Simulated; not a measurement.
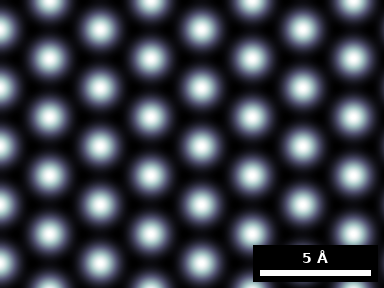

Dark-field STEM-like image of Al (P6/mmm, No. 191). The image is simulated as a sum over atoms of Z^1.7, blurred by a 1.30 Å probe (no channelling). Model: coordinates from a relaxation with DFT, RPBE, plane waves (420 eV) with PAW, scalar-relativistic; the starting structure was generated, so it need not be a known form of this composition.

```cif
data_structure
_symmetry_space_group_name_H-M 'P 1'
_symmetry_Int_Tables_number 1
_cell_length_a 4.6116
_cell_length_b 4.6116
_cell_length_c 2.8551
_cell_angle_alpha 90.000
_cell_angle_beta 90.000
_cell_angle_gamma 120.000
_cell_volume 52.59
loop_
_atom_site_label
_atom_site_type_symbol
_atom_site_fract_x
_atom_site_fract_y
_atom_site_fract_z
_atom_site_occupancy
Al1 Al 0.00000 0.00000 0.00000 1
Al2 Al 0.33333 0.66667 0.50000 1
Al3 Al 0.66667 0.33333 0.50000 1
```

Along which zone axis is the crystal seen: [212], [102], [100] or [001]? (Directions equivalent by symmetry count as one.)

[001]. The projected cells are 2.31 × 2.32 Å, 90° for [212]; 1.79 × 3.99 Å, 90° for [102]; 2.86 × 3.99 Å, 90° for [100]; 2.66 × 2.66 Å, 120° for [001], and the image repeats as the [001] one does.

The RPBE relaxation behind this (3 atoms in its input) took 5.2 s on 2 threads of Intel Xeon Platinum 8375C (Ice Lake). The host was shared, so the time is rough. The program was a development build.
